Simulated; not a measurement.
## Single-point calculation of NaGdS$_{2}$

- system: NaGdS$_{2}$ (4 atoms in the cell)
- method: DFT PBEsol+U, scalar-relativistic, plane waves, PAW, Ueff = 6 eV on Gd f, spin-polarised

The structure was built on a prototype by a generator; it need not be a known phase. Figures and captions count atoms from 1; the log counts them from 0 in places.

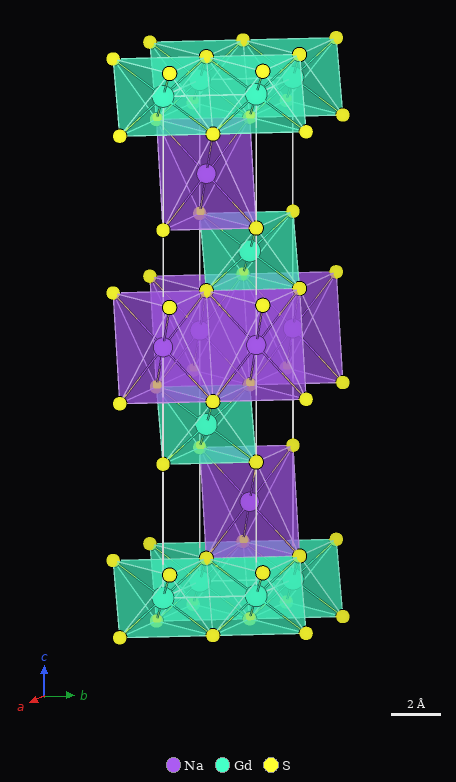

*The input geometry (polyhedral view of the cell 3 times as large as that of the calculation, set on its symmetry axes, seen slightly off an axis; polyhedra are completed across the faces of the cell). An atom can appear more than once, as a periodic image.*

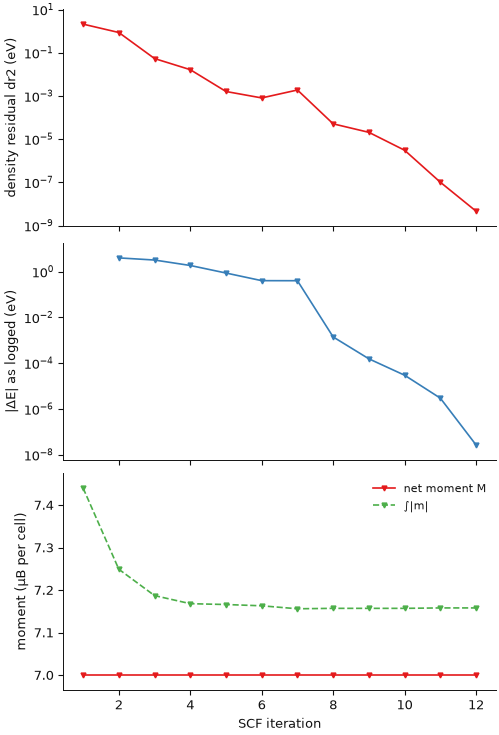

*Convergence of the self-consistent field: density residual dr2, size of the energy change and magnetic moment against the SCF iteration.*

The residual comes down, with one marked jump up, by a factor of about 2.5, at step 7. The net moment stays at 7.0 μB per cell.

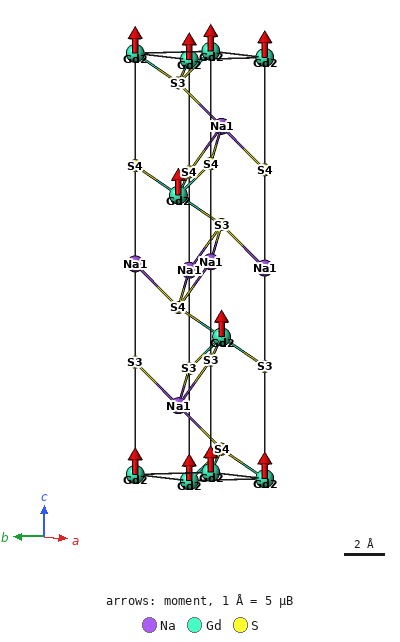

*Magnetic moments of the sites as red arrows (ball-and-stick view of the cell 3 times as large as that of the calculation, set on its symmetry axes, seen at an oblique angle; atoms are numbered from 1 in the order of the input); small moments hardly show. The run is collinear, so the axis drawn is arbitrary.*

Site moments: Gd2 (6.95 μB). They are counted near the atoms and needn't add up to the moment of the cell.

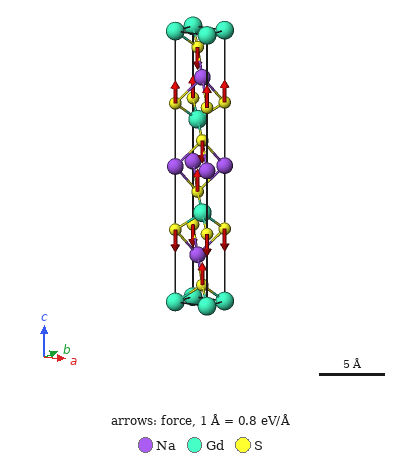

*Forces on the atoms as red arrows (ball-and-stick view of the cell 3 times as large as that of the calculation, set on its symmetry axes, seen slightly off an axis).*

The largest act on S3, S4 (1.46 eV/Å). Atoms are counted from 1 in the order of the input and aren't labelled in the picture. The geometry is not a stationary point of this energy.

The input that produced these results follows, with the program's output.

### The input
```yaml
crystal:
  lattice:
    - [1.95208531, 1.12703698, 7.08681458]
    - [-1.95208531, 1.12703698, 7.08681458]
    - [0.0, -2.25407396, 7.08681458]
  atoms:
    - { symbol: Na, position: [0.5, 0.5, 0.5] }
    - { symbol: Gd, position: [0.0, 0.0, 0.0], spin: 7.0 }
    - { symbol: S, position: [0.2667, 0.2667, 0.2667] }
    - { symbol: S, position: [0.7333, 0.7333, 0.7333] }
basis:
  ecutwfc: 420
kpoints:
  mp_grid: { grid: [6, 6, 6] }
hamiltonian:
  xc: pbesol
  hubbard: { sites: [{ species: Gd, l: f, u_eff: 6.0 }] }
scf:
  occupations: { method: gaussian, width: 0.1 }
  lower_state_search: "off"
output:
  forces: true
  stress: true
  eigenvalues: true
  populations: true
  hubbard: { sites: [{ species: Gd, l: f }] }
magnetization:
  spin_polarized: true
```

Command:
```bash
dft run input.yaml --threads 8 --pin off --max-ram 14336MiB --backend cpu --events-out ev --progress --plain --runs-dir out
```

### What the program printed
```
basis.fft_grid_basis auto: the FFT boxes are laid along the combinations [[1, 0, -1], [0, 1, -1], [0, 0, 1]] of the cell's own vectors, 3.904, 3.904 and 7.437 Å long. The dense box has 27×27×50 points. Along the cell's own vectors, as sized, it would have 50×50×50, 3.43 times as many. Of the 12 symmetry operations that the crystal satisfies within crystal.symmetry.tolerance (time reversal apart; of a slab, those that keep its plane) the dense box along the cell's own vectors carries 12, and the one as laid loses 8 of those. basis.fft_grid_basis: typed keeps the cell's own vectors: state it where this run's energies or levels are differenced outside the engine with another run's, or held beside a run that keeps those vectors.
Na: projections on atomic orbitals take those of the free atom [He] 2s2 2p6 3s1, of charge +0.00 (hamiltonian.pseudopotentials.projection_atoms); the dataset's partial waves leave at most 1.8e-8 of an orbital's norm unspanned inside its sphere
Gd: projections on atomic orbitals take those of the free atom [Kr 4d10] 4f7 5s2 5p6 5d1 6s2, of charge +0.00 (hamiltonian.pseudopotentials.projection_atoms); the dataset's partial waves leave at most 2.5e-4 of an orbital's norm unspanned inside its sphere
S: projections on atomic orbitals take those of the free atom [Ne] 3s2 3p4, of charge +0.00 (hamiltonian.pseudopotentials.projection_atoms); the dataset's partial waves leave at most 1.6e-7 of an orbital's norm unspanned inside its sphere
Engine: dft, x86_64-unknown-linux-gnu
Pseudopotentials: kind: paw
Pseudopotential: Na, paw, valence charge 9, recommended cutoff 420 eV (normal), Na.paw
Pseudopotential: Gd, paw, valence charge 18, recommended cutoff 420 eV (normal), Gd.paw
Pseudopotential: S, paw, valence charge 6, recommended cutoff 420 eV (normal), S.paw
Functional definition: PBEsol
  exchange = pbesol_x
  correlation = pbesol_c
Crystal: 4 atoms, lattice volume = 93.549 Å³
Basis set: ecut = 420 eV, 1841 PW (Γ), FFT grids on a1−a3, a2−a3, a3, exchange–correlation on 54×54×100 points (8 copies of the dense FFT grid, shifted against one another)
Bands: 28, of which v1, the nominal top of the filled ones, is band 20 counted from 1 (19 counted from 0)
Symmetry: 12 space group operations
Space group: R-3m (ITA 166), of the structure as read, at distance tolerance 4.5e-5 Å
Magnetic group: BNS 166.97 (UNI 1327), of the structure as read, at distance tolerance 4.5e-5 Å
k-points: 32 of 216
Non-local potential: Na, projectors of the file, l = 0: 3, l = 1: 2, l = 2: 1
Non-local potential: Gd, projectors of the file, l = 0: 3, l = 1: 2, l = 2: 2, l = 3: 3
Non-local potential: S, projectors of the file, l = 0: 2, l = 1: 2, l = 2: 2
PAW form: soft (Blöchl's): semilocal exchange-correlation on the pseudo side does not see the compensation charge
PAW frozen core: Na, regenerated for the run's functional, and the local potential with it (the file was generated under x = pbe(κ = 0.804, μ = 0.2195149727645171), c = pbe(β = 0.06672455060314922))
PAW frozen core: Gd, regenerated for the run's functional, and the local potential with it (the file was generated under x = pbe(κ = 0.804, μ = 0.2195149727645171), c = pbe(β = 0.06672455060314922))
PAW frozen core: S, regenerated for the run's functional, and the local potential with it (the file was generated under x = pbe(κ = 0.804, μ = 0.2195149727645171), c = pbe(β = 0.06672455060314922))
PAW one-centre angular grid: Na, 110 points (default); XC on 64 Gauss nodes
PAW one-centre angular grid: Gd, 590 points (default); XC on 64 Gauss nodes
PAW one-centre angular grid: S, 110 points (default); XC on 64 Gauss nodes
Initial density: superposition of atomic densities (chi_scale 0.1, normalization cell, long waves kept (reshape's long-wave potential 0.03 eV rms))
Starting moments: Σ|m| = 7 μB on 1 of 4 sites
Initial wavefunctions: pseudopotential atomic-orbital guess
Functional: x = pbesol(κ = 0.804, μ = 0.12345679012345678), c = pbesol(β = 0.046)
SCF iter   1: F=—  HF=-12477.793202 eV  |F-HF|=—  |Δ(HF+E_count)|=         —  Δρ=1.67e-1 (↑1.53e-1 ↓1.67e-1)  dr2=2.13e0  dr2_m=2.17e1  M=7.000 μB ∫|m|=7.440 μB  β_m=1.00  ethr=3.10e-3  ⟨swp⟩=5.4  Hψ=8022  notcnv=0
preconditioner: auto → Resta (q_TF=auto, 2.358 Å⁻¹)  ε∞=4.6  [insulator: Δε(μ)=1.533 eV  Ē_g=10.279 eV  σ=0.100 eV  W_gap=1.00  n_scr=22 (ndim 8)  ℏωp=19.6 eV  f_vac=0.000  D(μ)=0.00/eV (n_scr^D=0)  ε∞_Penn≈4.6]
spin=Collinear: Resta preconditioning applied to the charge; magnetization (m = ρ↑ − ρ↓) channel mixes plain (no charge-response kernel on spin).
SCF iter   2: F=—  HF=-12473.825757 eV  |F-HF|=—  |Δ(HF+E_count)|=    3.97e0  Δρ=2.02e-2 (↑1.42e-2 ↓2.02e-2)  dr2=8.73e-1  dr2_m=1.15e-1  M=7.000 μB ∫|m|=7.249 μB  β_m=1.00  ethr=3.10e-3  ⟨swp⟩=2.1  Hψ=3926  notcnv=0  defer=119
SCF iter   3: F=—  HF=-12477.026226 eV  |F-HF|=—  |Δ(HF+E_count)|=    3.20e0  Δρ=3.99e-3 (↑3.99e-3 ↓3.45e-3)  dr2=5.43e-2  dr2_m=6.29e-4  M=7.000 μB ∫|m|=7.187 μB  β_m=1.00  ethr=2.24e-3  ⟨swp⟩=3.1  Hψ=3464  notcnv=0  defer=119
SCF iter   4: F=—  HF=-12478.880681 eV  |F-HF|=—  |Δ(HF+E_count)|=    1.85e0  Δρ=2.36e-3 (↑2.36e-3 ↓2.08e-3)  dr2=1.66e-2  dr2_m=1.22e-3  M=7.000 μB ∫|m|=7.168 μB  β_m=0.30  ethr=1.39e-4  ⟨swp⟩=2.7  Hψ=3467  notcnv=0  defer=110
SCF iter   5: F=—  HF=-12479.746592 eV  |F-HF|=—  |Δ(HF+E_count)|=   8.66e-1  Δρ=1.87e-3 (↑1.87e-3 ↓1.42e-3)  dr2=1.62e-3  dr2_m=1.89e-3  M=7.000 μB ∫|m|=7.166 μB  β_m=0.30  ethr=4.25e-5  ⟨swp⟩=2.5  Hψ=3398  notcnv=0  defer=104
Mixer restart at iter 5: flushing history
spin-set hold released at iteration 5 (site moments contracting): the magnetisation degrees of freedom join the quasi-Newton model from the next iteration; the mixer history was flushed
SCF iter   6: F=—  HF=-12480.149059 eV  |F-HF|=—  |Δ(HF+E_count)|=   4.02e-1  Δρ=1.63e-3 (↑1.38e-3 ↓1.63e-3)  dr2=8.15e-4  dr2_m=1.69e-3  M=7.000 μB ∫|m|=7.163 μB  β_m=0.65  ethr=4.15e-6  ⟨swp⟩=2.1  Hψ=3298  notcnv=0  defer=92
SCF iter   7: F=—  HF=-12480.548971 eV  |F-HF|=—  |Δ(HF+E_count)|=   4.00e-1  Δρ=1.63e-3 (↑1.63e-3 ↓3.25e-4)  dr2=1.90e-3  dr2_m=7.43e-4  M=7.000 μB ∫|m|=7.156 μB  β_m=0.58  ethr=2.09e-6  ⟨swp⟩=3.1  Hψ=4332  notcnv=0  defer=90
SCF iter   8: F=—  HF=-12480.547567 eV  |F-HF|=—  |Δ(HF+E_count)|=   1.40e-3  Δρ=4.05e-4 (↑4.00e-4 ↓4.05e-4)  dr2=5.15e-5  dr2_m=1.33e-4  M=7.000 μB ∫|m|=7.157 μB  β_m=0.69  ethr=2.09e-6  ⟨swp⟩=2.3  Hψ=3337  notcnv=0  defer=88
SCF iter   9: F=—  HF=-12480.547722 eV  |F-HF|=—  |Δ(HF+E_count)|=   1.55e-4  Δρ=1.79e-4 (↑1.79e-4 ↓1.32e-4)  dr2=2.08e-5  dr2_m=1.84e-5  M=7.000 μB ∫|m|=7.157 μB  β_m=0.85  ethr=1.32e-7  ⟨swp⟩=2.0  Hψ=3195  notcnv=0  defer=88
SCF iter  10: F=—  HF=-12480.547752 eV  |F-HF|=—  |Δ(HF+E_count)|=   2.98e-5  Δρ=2.03e-5 (↑2.03e-5 ↓2.02e-5)  dr2=3.08e-6  dr2_m=7.31e-8  M=7.000 μB ∫|m|=7.157 μB  β_m=0.92  ethr=5.33e-8  ⟨swp⟩=2.0  Hψ=2336  notcnv=0  defer=88
SCF iter  11: F=—  HF=-12480.547755 eV  |F-HF|=—  |Δ(HF+E_count)|=   2.97e-6  Δρ=4.31e-6 (↑4.07e-6 ↓4.31e-6)  dr2=1.02e-7  dr2_m=3.45e-10  M=7.000 μB ∫|m|=7.158 μB  β_m=0.90  ethr=2.56e-10  ⟨swp⟩=10.7  Hψ=9814  notcnv=0
SCF iter  12: F=-12480.547755 eV  HF=-12480.547755 eV  |F-HF|=3.04e-10  |Δ(HF+E_count)|=   2.69e-8  Δρ=1.18e-6 (↑1.18e-6 ↓1.14e-6)  dr2=4.65e-9  dr2_m=1.98e-10  M=7.000 μB ∫|m|=7.158 μB  ethr=2.56e-10  ⟨swp⟩=5.5  Hψ=6085  notcnv=0
SCF 1 converged in 12 iterations: F = -12480.547755 eV  dr2 = 4.65e-9
  greatest PAW one-centre occupation: 0.999 electrons in one spin orbital (limit 2), on the Na atom at site 0 (counted from 0), in its partial waves of l = 0
SCF converged after 12 iterations
Magnetization: 7.0000 μB (23.0000 up, 16.0000 down)
Absolute magnetization: 7.1575 μB (∫|ρ↑−ρ↓|, with the PAW one-centre terms)
Spin contamination: 0.0104 ħ² per cell (⟨S²⟩ above its minimum at these occupations)
Per-site moments (μB) at R_I (Å): [(-0.0019384331002911734, 1.278345950464296), (6.94880802628923, 1.0981923465577843), (-0.031202733989517888, 1.0981923465577845), (-0.031202733989517426, 1.0981923465577843)]
Free energy (F): -12480.547755 eV
Harris-Foulkes:  -12480.547755 eV  (|F-HF|=3.04e-10)
Internal energy: -12480.547755 eV  (E = F + TS)
E sigma→0 (E₀):  -12480.547755 eV
Fermi energy:    7.542636 eV
--- Per-component energies (eV) ---
  E_band       = -301.727429
  E_kinetic    = 745.842069
  E_local      = -4266.205041  (includes V_loc(G=0)·N_el)
  E_nonlocal   = 460.914259
  E_hartree    = 1706.985011
  E_xc         = -466.829867
  E_vxc        = -482.655179  (∫ρ·V_xc dr)
  E_hubbard    = 0.148991  (on-site DFT+U / exact-exchange correction)
  E_vhub       = -20.824712  (the Hubbard potential's part of the band-sum identity)
  E_paw        = -7767.169829  (= ΣΔE_a)
  E_vpaw       = -152.768574  (= ΣTr[D̂ρ^β])
  E_aug_tail   = -0.000021  (compensation charges beyond the density's cutoff)
  E_ewald      = -2895.073090
  E_core_change = 0.839763  (= ΣΔE_core)
  E_smearing   = -0.000000  (= −TS)
  E_closure    = -0.000000  (closes the sum)
  Σ components = -12480.547755   (vs F -12480.547755, Δ=0.00e0)
--- Forces (eV/Å), atoms counted from 1 ---
  atom   1  Na    -0.00000000     0.00000000     0.00000000
  atom   2  Gd     0.00000000     0.00000000     0.00000000
  atom   3  S      0.00000000     0.00000000    -1.46111367
  atom   4  S      0.00000000    -0.00000000     1.46111367
  max |Σ_I F_I| component: 1.52e-31 eV/Å
--- Stress (GPa, compression-positive) ---
        5.449935       0.000000       0.000000
        0.000000       5.449935       0.000000
        0.000000      -0.000000       0.980591
  P = ⅓ Tr σ = 3.9602 GPa (39.602 kbar)
--- Band table (eV; the first three rows and the last of 64) ---
  k-point 0 ↑: bands = ["-44.4222", "-37.2125", "-16.5047", "-16.5047", "-16.4764", "-14.7921", "-14.5513", "-14.5513", "-5.3469", "-4.2274", "0.0834", "0.0834", "0.1094", "0.1567", "0.1567", "0.1580", "0.2044", "2.8227", "4.3032", "4.3032", "5.9971", "6.5946", "6.5946", "9.4688", "9.6437", "9.6437", "10.4140", "12.1706"]
  k-point 1 ↑: bands = ["-44.4221", "-37.2081", "-16.5092", "-16.5057", "-16.4754", "-14.7664", "-14.6574", "-14.5716", "-5.0892", "-4.3089", "0.0935", "0.0971", "0.1241", "0.1399", "0.1549", "0.1555", "0.1827", "3.1695", "3.9939", "4.4555", "5.3922", "6.2036", "6.2682", "9.4760", "9.8832", "10.2959", "11.1261", "11.7019"]
  k-point 2 ↑: bands = ["-44.4217", "-37.1991", "-16.5181", "-16.5079", "-16.4734", "-14.8623", "-14.7104", "-14.6121", "-4.6976", "-4.3209", "0.1085", "0.1218", "0.1354", "0.1375", "0.1463", "0.1614", "0.1640", "3.3911", "4.0070", "4.3242", "4.6051", "5.8136", "5.8509", "9.0453", "10.8647", "11.2756", "11.4657", "12.8164"]
  k-point 31 ↓: bands = ["-44.4228", "-34.1645", "-16.5052", "-16.5052", "-16.4770", "-12.6819", "-12.3269", "-12.3269", "-5.2487", "-4.1444", "3.4948", "4.4838", "4.4838", "4.6674", "6.2845", "6.2845", "10.3333", "10.3333", "10.6995", "10.7745", "11.2488", "11.3064", "11.3064", "11.4393", "11.5501", "11.5501", "11.7842", "12.8250"]
Occupation matrices written to [file]
--- Löwdin populations: 4 sites ---
  site symbol       q [e]    m [muB]
     0     Na      8.3111    -0.0022
     1     Gd     17.5777     7.0721
     2      S      6.5087    -0.0369
     3      S      6.5087    -0.0369
  spilling = 0.002404 (of n_electrons = 39.000000)
--- Occupation matrices: 1 shell (run DFT+U table (all-electron-ortho-atomic); ε = 3.06e-3) ---
  Gd1 f_4F: site group D3d (-3m)
  Gd1 f_4F up     Tr n = 6.9954  λ = 0.999 0.999 0.999 0.999 1.000 1.000 1.000  [7× z3 0.14 (T1u 0.43) Eu(0.57)]
  Gd1 f_4F dn     Tr n = 0.0455  λ = 0.000 0.003 0.003 0.004 0.010 0.010 0.014  [z3 0.59 (A2u 1.00) A2u(1.00) | 3× x(x2-3y2) 0.33 (T2u 1.00) Eu(0.67) | 2× z(x2-y2) 0.44 (T1u 1.00) Eu(1.00) | y(3x2-y2) 0.59 (T1u 1.00) A2u(1.00)]
  Tr n, λ and their labels are of the run-group-symmetrised matrices; stabiliser: 12 of 24 elements of G0×{1,Θ} (closed), max defect 1.9e-15 at τ = 6.5e-4
```

### File populations.tsv
```
# site	symbol	l	j	q_up	q_dn
# orbitals = lowdin
# n_electrons = 39.000000
# spilling = 0.002404
# projection_atom_Na: [He] 2s2 2p6 3s1
# projection_atom_Gd: [Kr 4d10] 4f7 5s2 5p6 5d1 6s2
# projection_atom_S: [Ne] 3s2 3p4
0	Na	0_2S	-	0.997155	0.997114
0	Na	0_3S	-	0.157976	0.160252
0	Na	1_2P	-	2.999303	2.999306
1	Gd	0_5S	-	0.985974	0.988291
1	Gd	0_6S	-	0.234387	0.221852
1	Gd	1_5P	-	2.994664	2.990957
1	Gd	2_5D	-	1.113569	0.994565
1	Gd	3_4F	-	6.996331	0.057128
2	S	0_3S	-	0.835509	0.836242
2	S	1_3P	-	2.400381	2.436579
3	S	0_3S	-	0.835509	0.836242
3	S	1_3P	-	2.400381	2.436579
```

### Results in brief

```csv
quantity,value
outcome,converged
space group (tolerance 0.01 Å),R-3m (166)
electrons treated,39
free energy,−12480.5478 eV
Fermi energy,7.543 eV
gap on the k-point mesh,1.90 eV
net moment of the cell,7.00 μB
integrated absolute moment,7.16 μB
pressure,3.96 GPa
largest force (length of the vector),1.461 eV/Å
hardware,"8 threads of Intel Xeon (Granite Rapids), 32 GiB of memory available, shared host"
wall time,1.8 s (CPU time 11 s)
peak memory,0.71 GiB
```

### Notes

The electronic state found may not be the lowest one. DFT+U on an f shell has many self-consistent states, and spin–orbit coupling is left out here.
